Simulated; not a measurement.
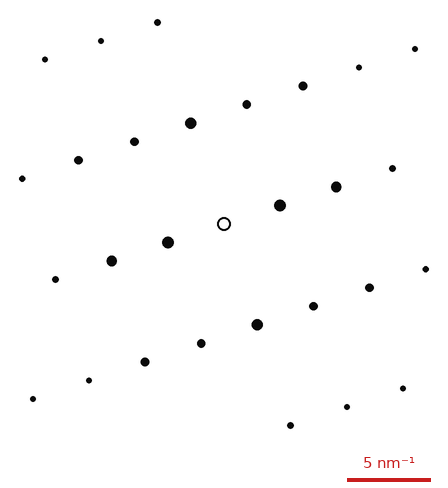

Kinematic zone-axis pattern, calculated for 200 keV electrons with B = 0.8 Å².

Describe the geometry of this pattern.

The spots form a rectangular net whose two shortest vectors correspond to d = 2.81 Å and 1.56 Å, 90.0° apart.

What is the point symmetry of the pattern, intensities included?

2mm. A zero-layer kinematic pattern is always centrosymmetric (Friedel's law).

What was simulated?

This cannot be fixed from one zone alone; the pattern is [210] of HfN, space group P6_3/mmc (No. 194), a = 3.12 Å, c = 5.61 Å (hexagonal axes). The net vectors are 0 0 2 and 1 -2 0. Structure: coordinates from a relaxation with the program, DFT PBEsol, scalar-relativistic, plane waves, PAW; the starting structure was generated, so it need not be a known form of this composition.

Time and hardware: the PBEsol cell relaxation behind this (4 atoms in its input) took 43 s of wall time on 4 threads (processor not recorded). The program was a development build.
